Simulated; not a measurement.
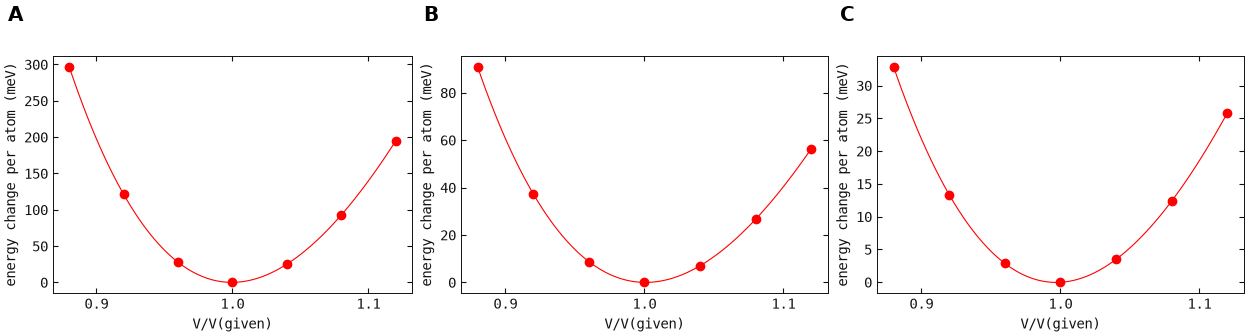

Each panel shows the energy change per atom against V/V(given) for one of these solids: Bi, R-3m (No. 166), 36.8 Å³/atom; Re, P6/mmm (No. 191), 15.2 Å³/atom; Sr, Fm-3m (No. 225), 55.0 Å³/atom.

Computed with an electronic-structure code: plane-wave DFT, scalar-relativistic PAW made under PBE with cores redone for the functional, no dispersion; the given relaxed cell is scaled uniformly, energy at zero smearing counts from the unscaled cell, pressure at the given Fermi-Dirac smearing is positive in compression. Level: PBE, no spin polarisation.

Which panel belongs to which solid?

Answer. A is Re (energy change per atom from 0 meV to 297 meV, V0 15.19 Å³/atom, B0 347 GPa); B is Bi (energy change per atom from 0.00 meV to 90.91 meV, V0 36.86 Å³/atom, B0 42.6 GPa); C is Sr (energy change per atom from 0.00 meV to 32.85 meV, V0 54.87 Å³/atom, B0 11.7 GPa).

For Bi, limits of the calculation: bonds stretch with the cell, so the curve is stiffer than the relaxed crystal.

Timing: 21 timed runs behind this (PBE equation of state) took 3.8 to 31 s of wall time each (median 5.8 s), on one thread (processor not recorded). The program was a development build.
